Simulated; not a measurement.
System: SnO₂, space group Fm-3m (No. 225) (cell built by us, not taken from a database).

The given structure:
```yaml
crystal:
  lattice:
    - [0.00000, 2.54217, 2.54217]
    - [2.54217, 0.00000, 2.54217]
    - [2.54217, 2.54217, 0.00000]
  atoms:
    - { symbol: Sn, position: [0.00000, 0.00000, 0.00000] }
    - { symbol: O, position: [0.75000, 0.75000, 0.75000] }
    - { symbol: O, position: [0.25000, 0.25000, 0.25000] }
```

Calculation: Born effective charges by linear response at the zone centre, in units of the proton charge, Cartesian axes of the given cell; DFT, PBEsol, plane waves, PAW. Level: PBEsol, no spin polarisation.

- periodic directions: 3
- potentials: PAW
- wave cutoff: 420 eV
- k mesh: 6×6×6

Predict the mean Born effective charge of each atom. The cases: Sn; O 1; O 2.

The largest in size is that of Sn, 4.56 e, and the charges add up to 0.00 e. The charges are isotropic.

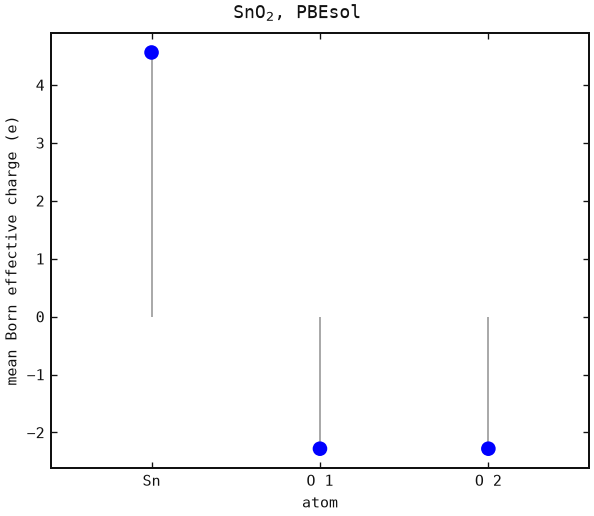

Caveats: response not fully shown to be converged on the k mesh.

Time and hardware: the PBEsol phonon run behind this took 19 s of wall time on 2 threads of AMD EPYC 7R13 (Zen 3), with a peak memory of 0.53 GiB. Command: `dft run input.yaml --threads 2 --pin off --max-ram 29491MiB --backend cpu --events-out ev --progress --plain --runs-dir out`. The host was shared with other jobs. The program was a development build.
